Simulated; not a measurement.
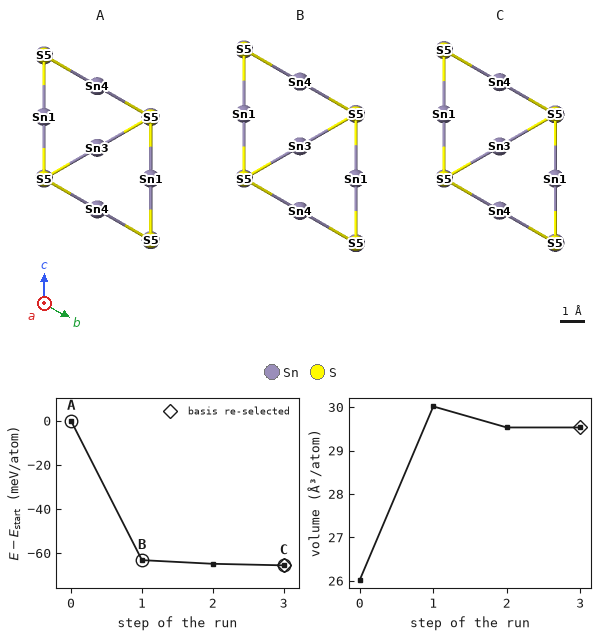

Frames of a relaxation of a crystal of Sn4S (a generated structure, set up in Im-3m) (coarse preliminary run), marked on the history of the run. Style: ball-and-stick. Shown: the cell of the calculation, along the a axis.

Level of theory: DFT PBE, scalar-relativistic, plane waves, PAW.

Input file:
```yaml
crystal:
  lattice:
    - [-3.19222776, 3.19222776, 3.19222776]
    - [3.19222776, -3.19222776, 3.19222776]
    - [3.19222776, 3.19222776, -3.19222776]
  atoms:
    - { symbol: Sn, position: [0.0, 0.0, 0.5] }
    - { symbol: Sn, position: [0.5, 0.0, 0.0] }
    - { symbol: Sn, position: [0.5, 0.5, 0.5] }
    - { symbol: Sn, position: [0.0, 0.5, 0.0] }
    - { symbol: S, position: [0.0, 0.0, 0.0] }
basis:
  ecutwfc: 420
kpoints:
  mp_grid: { grid: [4, 4, 4] }
hamiltonian:
  xc: pbe
scf:
  occupations: { method: gaussian, width: 0.1 }
  lower_state_search: "off"
output:
  forces: true
  stress: true
  eigenvalues: true
relax:
  adjacent_minimum: "off"
  f_tol: 0.04
  max_steps: 70
  cell: { stress_tol: 0.4 }
```

Command:
```bash
dft run input.yaml --threads 1 --pin off --max-ram 2560MiB --backend cpu --events-out ev --progress --plain --runs-dir out
```

> Describe the path.

Over 2 accepted moves (3 points after the start) the energy falls by 65.5 meV per atom. All forces vanish by symmetry, so only the cell relaxes. The pressure goes from 7.00 to −0.19 GPa. The SCF was repeated once at an unchanged geometry on a basis and grid sized afresh for the cell, which shifted the energy by 0.7 meV per atom at most. No atom moves by more than 0.005 Å relative to the cell. Cell: a = b = c 5.529 → 5.767 Å (+4.3 %). Volume +13.5 %. Some distances before and after: Sn1–S5 2.765 → 2.884 Å. The space group stays Im-3m (No. 229). Cost: 11 s on 1 thread of Arm Neoverse V1 (shared host), peak memory 0.39 GiB. Energy changes below include the shifts from bases selected anew. From step 0 to 1: volume +15.3 %, energy −63.2 meV per atom. From step 1 to 3: volume −1.6 %, energy −2.4 meV per atom.

| step | E − E(0), meV/atom | pressure, GPa | volume, Å³/atom | note |
| --- | --- | --- | --- | --- |
| 0 | 0.00 | 7.00 | 26.024 |  |
| 1 | -63.15 | -0.84 | 30.018 |  |
| 2 | -64.82 | -0.19 | 29.534 |  |
| 3 | -65.52 | -0.19 | 29.534 | same geometry, new basis |
